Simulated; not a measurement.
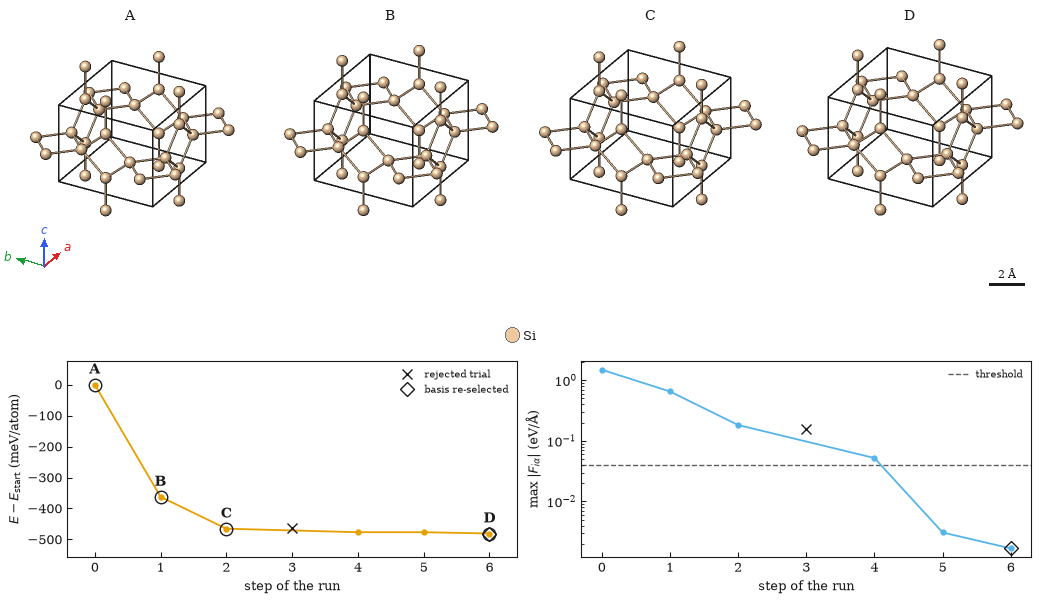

Frames of a relaxation of solid Si (a generated structure, set up in P4/mmm) (coarse preliminary run), marked on the history of the run. Style: ball-and-stick. Shown: the cell of the calculation, from a free direction.

All numbers below come from DFT PBE, scalar-relativistic, plane waves, PAW.

The input:
```yaml
crystal:
  lattice:
    - [6.18316796, 0.0, 0.0]
    - [0.0, 6.18316796, 0.0]
    - [0.0, 0.0, 4.97664351]
  atoms:
    - { symbol: Si, position: [0.5, 0.0, 0.78742072] }
    - { symbol: Si, position: [0.0, 0.5, 0.78742072] }
    - { symbol: Si, position: [0.24225281, 0.0, 0.5] }
    - { symbol: Si, position: [0.75774719, 0.0, 0.5] }
    - { symbol: Si, position: [0.0, 0.24225281, 0.5] }
    - { symbol: Si, position: [0.0, 0.75774719, 0.5] }
    - { symbol: Si, position: [0.5, 0.0, 0.21257928] }
    - { symbol: Si, position: [0.0, 0.5, 0.21257928] }
basis:
  ecutwfc: 420
kpoints:
  mp_grid: { grid: [4, 4, 4] }
hamiltonian:
  xc: pbe
scf:
  occupations: { method: gaussian, width: 0.1 }
  lower_state_search: "off"
output:
  forces: true
  stress: true
  eigenvalues: true
relax:
  adjacent_minimum: "off"
  f_tol: 0.04
  max_steps: 70
  cell: { stress_tol: 0.4 }
```

Command:
```bash
dft run input.yaml --threads 1 --pin off --max-ram 2560MiB --backend cpu --events-out ev --progress --plain --runs-dir out
```

**What happens along the run?**

After 4 accepted moves (6 points after the start) the energy has fallen by 481 meV per atom. The largest force component goes from 1.5 to 0.0017 eV/Å. The pressure goes from 24.69 to 0.14 GPa. The line search rejected the trial step at point 3 of the run, counted from 0. At 1 point the geometry stayed and the basis and grid were re-selected for the new cell (energy shift of 4.2 meV per atom at most each time). The largest moves relative to the cell, 0.029 Å, are those of Si3, Si4, Si5 and Si6. Si3 goes along +a. The drawn cell changes as follows: a = b 6.183 → 6.880 Å (+11.3 %), c 4.977 → 5.296 Å (+6.4 %); the volume changes by +31.8 %. Among the contacts that change: Si3–Si4 2.996 → 3.392 Å, Si3–Si5 2.118 → 2.399 Å, Si1–Si3 2.141 → 2.326 Å, Si1–Si7 2.116 → 2.218 Å. The space group stays P4/mmm (No. 123). Cost: 49 s on 1 thread of Arm Neoverse V1 (shared host), peak memory 0.44 GiB. Energy changes below include the shifts from bases selected anew. From step 0 to 1: Si atoms move most (0.02 Å), volume +14.1 %, energy −362 meV per atom. From step 1 to 2: volume +10.2 %, energy −103 meV per atom. From step 2 to 6: volume +4.8 %, energy −15.5 meV per atom.
